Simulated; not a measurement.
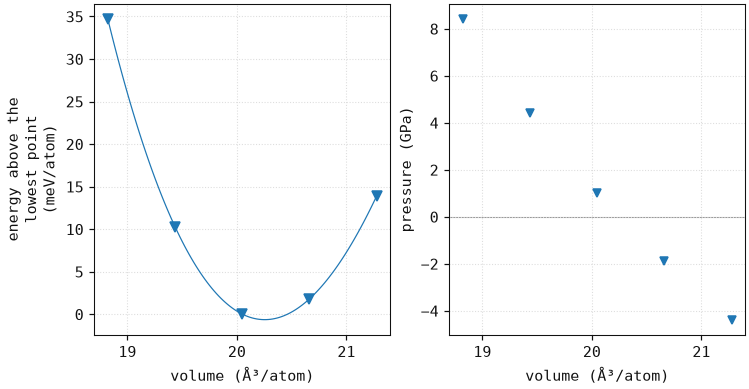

The plot gives the computed energy above the lowest point and pressure against volume for Si, space group Fd-3m (No. 227) (one of a set of cubic test structures, which need not be the stable phase).

Method: equation of state of a cubic crystal from periodic Kohn-Sham density functional theory without spin, third-order Birch-Murnaghan fit to the free energies; pressure corrected for the finite basis (development build). Level: HSE06.

| setting | value |
| --- | --- |
| structure type | diamond |
| atoms in cell | 2 |
| space group number | 227 |
| lattice centring | face-centred primitive |
| k mesh | 4×4×4 |
| occupation method | Fermi–Dirac |
| occupation width | 0.05 eV |
| wave cutoff | 460 eV |
| datasets | hand-made PAW |
| density tolerance | 1e-10 eV |
| bands | 8 |
| density cutoff ratio | 4 |
| search for lower states | default |
| exchange singularity | regularized |

Q: What equilibrium volume and bulk modulus follow from the curve?

A: A third-order Birch–Murnaghan fit gives V0 = 20.25 Å³/atom, B0 = 98.4 GPa and B′ = 4.2.

Q: What does the pressure do across the range?

A: It falls from 8.4 GPa at volume 18.82 Å³/atom to −4.4 GPa at 21.28 Å³/atom, and changes sign near 20.27 Å³/atom.

Limits of the calculation: modest k-mesh, values are not fully converged in k.
